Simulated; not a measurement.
BAs: single-point calculation

BAs (F-43m, 2 atoms in the cell), computed with DFT r2SCAN+D3(BJ), scalar-relativistic, plane waves, PAW, no spin polarisation.

It belongs to a series of runs on one base structure; here: volume × 0.950 of the coarse rest volume. Figures and captions count atoms from 1; the log counts them from 0 in places.

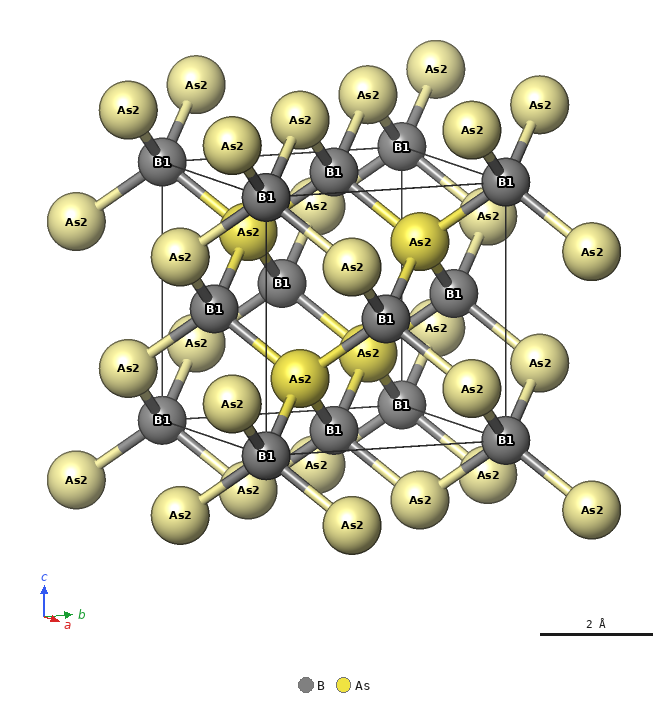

**Figure 1.** The structure (ball-and-stick view of the cell 4 times as large as that of the calculation, set on its symmetry axes, seen slightly off an axis; neighbours outside the cell are drawn fainter; atoms are numbered from 1 in the order of the input). Near neighbours in the crystal (not all of them lie inside the picture): B has 4 As at 2.03 Å; As has 4 B at 2.03 Å.

## Input file
```yaml
crystal:
  lattice:
    - [0.0, 2.3416, 2.3416]
    - [2.3416, 0.0, 2.3416]
    - [2.3416, 2.3416, 0.0]
  atoms:
    - { symbol: B, position: [0.0, 0.0, 0.0] }
    - { symbol: As, position: [0.25, 0.25, 0.25] }
basis:
  ecutwfc: 500
kpoints:
  mp_grid: { grid: [10, 10, 10] }
hamiltonian:
  xc: r2scan
  dispersion: d3bj
scf:
  occupations: { method: gaussian, width: 0.02 }
output:
  forces: true
  stress: true
  eigenvalues: true
```

Hardware: 1 thread of Intel Xeon @ 2.50GHz (Skylake/Cascade Lake), 189 GiB of memory available, shared host.

Run as:
```bash
dft run input.yaml --threads 1 --pin off --max-ram 2560MiB --backend cpu --events-out ev --progress --plain --runs-dir out
```

## Output
```
Warning: the engine holds no damping parameters fitted to this dispersion correction and functional, so the run takes those fitted to r2scan beside the three-body term, which d3bj leaves out (hamiltonian.dispersion, under Limitations)
Engine: dft, x86_64-unknown-linux-gnu
Pseudopotentials: kind: paw
Pseudopotential: B, paw, valence charge 3, recommended cutoff 500 eV (meta_gga), B.paw
Pseudopotential: As, paw, valence charge 15, recommended cutoff 500 eV (meta_gga), As.paw
Functional definition: r2SCAN
  parameter k0 = 0.174
  parameter k1 = 0.065
  parameter a1 = 4.9479
  exchange = r2scan_x(k0 = k0, k1 = k1, a1 = a1)
  correlation = r2scan_c
Crystal: 2 atoms, lattice volume = 25.678 Å³
Basis set: ecut = 500 eV, 645 PW (Γ), exchange–correlation on 100×100×100 points (64 copies of the dense FFT grid, shifted against one another)
Bands: 13, of which v1, the nominal top of the filled ones, is band 9 counted from 1 (8 counted from 0)
Symmetry: 24 space group operations
Space group: F-43m (ITA 216), of the structure as read, at distance tolerance 3.0e-5 Å
k-points: 47 of 1000 (time reversal used)
Non-local potential: B, projectors of the file, l = 0: 2, l = 1: 2, l = 2: 1
Non-local potential: As, projectors of the file, l = 0: 2, l = 1: 2, l = 2: 3, l = 3: 1
PAW form: soft (Blöchl's): semilocal exchange-correlation on the pseudo side does not see the compensation charge
PAW frozen core: B, regenerated for the run's functional (the file was generated under x = pbe(κ = 0.804, μ = 0.2195149727645171), c = pbe(β = 0.06672455060314922))
PAW frozen core: As, regenerated for the run's functional (the file was generated under x = pbe(κ = 0.804, μ = 0.2195149727645171), c = pbe(β = 0.06672455060314922))
PAW one-centre angular grid: B, 302 points (default); XC on 160 Gauss nodes
PAW one-centre angular grid: As, 590 points (default); XC on 160 Gauss nodes
Initial density: superposition of atomic densities (neutral atoms: chi_scale 0, normalization atom), corrected by the library's trained network
Initial wavefunctions: pseudopotential atomic-orbital guess
Functional: x = r2scan, c = r2scan; τ floored in thin density (d = 2e-4 eV/Å³)
SCF iter   1: F=—  HF=-5021.588239 eV  |F-HF|=—  |Δ(HF+E_count)|=         —  Δρ=5.78e-3  dr2=9.25e-3  dr2_τ=1.14e-1  ethr=1.77e-3  ⟨swp⟩=6.1  Hψ=3468  notcnv=0
preconditioner: auto → none  [insulator: Δε(μ)=1.271 eV  Ē_g=13.693 eV  σ=0.020 eV  W_gap=1.00  n_scr=8 (ndim 8)  ℏωp=20.7 eV  f_vac=0.000  D(μ)=0.00/eV (n_scr^D=0)  ε∞_Penn≈3.3]
SCF iter   2: F=—  HF=-5021.617016 eV  |F-HF|=—  |Δ(HF+E_count)|=   2.88e-2  Δρ=2.56e-3  dr2=8.79e-4  dr2_τ=1.02e-4  ethr=5.14e-5  ⟨swp⟩=2.7  Hψ=1650  notcnv=0
SCF iter   3: F=—  HF=-5021.617107 eV  |F-HF|=—  |Δ(HF+E_count)|=   9.12e-5  Δρ=1.40e-3  dr2=2.31e-4  dr2_τ=3.85e-6  ethr=4.88e-6  ⟨swp⟩=3.0  Hψ=1203  notcnv=0
SCF iter   4: F=—  HF=-5021.617177 eV  |F-HF|=—  |Δ(HF+E_count)|=   6.95e-5  Δρ=9.21e-5  dr2=9.69e-7  dr2_τ=1.03e-7  ethr=1.28e-6  ⟨swp⟩=1.0  Hψ=611  notcnv=0
SCF iter   5: F=—  HF=-5021.617178 eV  |F-HF|=—  |Δ(HF+E_count)|=   7.66e-7  Δρ=1.90e-5  dr2=4.08e-8  dr2_τ=2.27e-9  ethr=5.39e-9  ⟨swp⟩=2.0  Hψ=799  notcnv=0
SCF iter   6: F=-5021.617178 eV  HF=-5021.617178 eV  |F-HF|=3.97e-10  |Δ(HF+E_count)|=   1.22e-8  Δρ=5.08e-6  dr2=3.64e-9  dr2_τ=1.14e-10  ethr=2.27e-10  ⟨swp⟩=2.1  Hψ=2191  notcnv=0
SCF 1 converged in 6 iterations: F = -5021.617178 eV  dr2 = 3.64e-9
  greatest PAW one-centre occupation: 0.999 electrons in one spin orbital (limit 2), on the As atom at site 1 (counted from 0), in its partial waves of l = 2
SCF converged after 6 iterations
Free energy (F): -5021.617178 eV
Harris-Foulkes:  -5021.617178 eV  (|F-HF|=3.97e-10)
Internal energy: -5021.617178 eV  (E = F + TS)
E sigma→0 (E₀):  -5021.617178 eV
Fermi energy:    12.675537 eV
--- Per-component energies (eV) ---
  E_band       = -208.016517
  E_kinetic    = 154.372329
  E_local      = -1641.859018  (includes V_loc(G=0)·N_el)
  E_nonlocal   = -657.487405
  E_hartree    = 921.399028
  E_xc         = -106.696934
  E_vxc        = -127.101252  (∫ρ·V_xc dr)
  E_paw        = -1929.202052  (= ΣΔE_a)
  E_vpaw       = 214.962223  (= ΣTr[D̂ρ^β])
  E_aug_tail   = -0.000007  (compensation charges beyond the density's cutoff)
  E_vtau       = 6.297932  (kinetic-family band-sum trace: ∫τ·v_τ [+ j·A + Jᵃ·Aᵃ] dr)
  E_ewald      = -1760.340614
  E_disp       = -0.326655  (pairwise vdW)
  E_core_change = -1.475850  (= ΣΔE_core)
  E_smearing   = -0.000000  (= −TS)
  E_closure    = -0.000000  (closes the sum)
  Σ components = -5021.617178   (vs F -5021.617178, Δ=0.00e0)
--- Forces (eV/Å), atoms counted from 1 ---
  atom   1  B      0.00000000    -0.00000000    -0.00000000
  atom   2  As     0.00000000    -0.00000000     0.00000000
  max |Σ_I F_I| component: 4.22e-16 eV/Å
--- Stress (GPa, compression-positive) ---
        8.171912       0.000000      -0.000000
       -0.000000       8.171912       0.000000
        0.000000       0.000000       8.171912
  P = ⅓ Tr σ = 8.1719 GPa (81.719 kbar)
--- Band table (eV; the first three rows and the last of 47) ---
  k-point 0: bands = ["-24.6922", "-24.6922", "-24.6922", "-24.6572", "-24.6572", "-4.7231", "12.0222", "12.0222", "12.0222", "15.5348", "15.5348", "15.5348", "17.9443"]
  k-point 1: bands = ["-24.6918", "-24.6911", "-24.6911", "-24.6571", "-24.6571", "-4.5409", "10.5055", "11.6770", "11.6770", "15.8824", "15.9884", "15.9884", "18.7133"]
  k-point 2: bands = ["-24.6906", "-24.6885", "-24.6885", "-24.6568", "-24.6568", "-4.0024", "7.9176", "11.0281", "11.0281", "15.8175", "16.7911", "16.7911", "20.3045"]
  k-point 46: bands = ["-24.6901", "-24.6792", "-24.6698", "-24.6619", "-24.6523", "0.2465", "3.0576", "6.0420", "6.3132", "16.9484", "17.4619", "20.6807", "20.8103"]
```

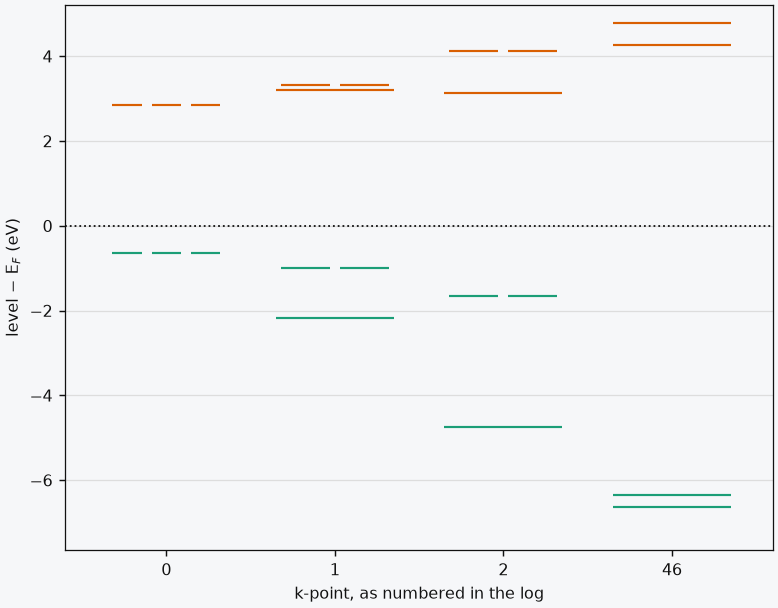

**Figure 2.** Kohn–Sham levels near the Fermi level (dotted) at the few k-points that the log prints; levels within 0.02 eV of each other stand side by side. Among these points the highest filled and lowest empty levels are 3.51 eV apart; the gap on the full mesh, 1.31 eV, has an edge at a point that isn't printed.

## Results in brief

| quantity | value |
| --- | --- |
| outcome | converged |
| space group (tolerance 0.01 Å) | F-43m (216) |
| electrons treated | 18 |
| free energy | −5021.6172 eV |
| Fermi energy | 12.676 eV |
| gap on the k-point mesh | 1.31 eV |
| pressure | 8.17 GPa |
| largest force (length of the vector) | under 0.001 eV/Å |
| wall time | 9.6 s |
| peak memory | 0.39 GiB |

## Remarks

Notes on the run: the dispersion correction has no parameters fitted for this combination and takes those fitted for r2SCAN with other terms. The cell is under a pressure of 8.2 GPa at this level, so it is not at its volume of zero pressure.
